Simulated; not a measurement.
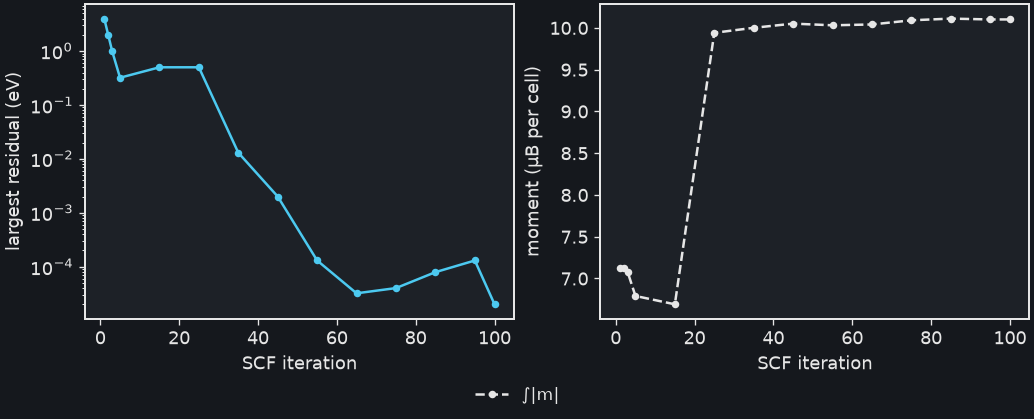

The plot shows the SCF iterations of a calculation: largest residual, magnetic moments. Only some iterations were kept.

The run: Mn (Fm-3m, 4 atoms in the cell), by a development build ahead of 0.2.0, DFT, PBE, PAW (an earlier, harder data set), plane waves, scalar-relativistic; cutoff 720 eV, 4×4×4 k-mesh, Gaussian smearing of 0.1 eV, non-collinear spins.
Setting under test: default search for lower states.

**Did the calculation converge?**

The run gave up at step 100 without converging. The residual comes down slowly and unevenly, and has reached only 2 × 10⁻⁵ when the run stops.

**What is the residual at the start and at the end?**

It starts near 4 and ends near 2 × 10⁻⁵ eV.

**What happens to the magnetisation?**

The integral of |m| goes from 7.1 to 10.1 μB per cell, though in an unconverged run this needn't be final.

The PBE single point behind this (4 atoms in its input) lasted 9.1 min of wall time on 2 threads (processor not recorded).
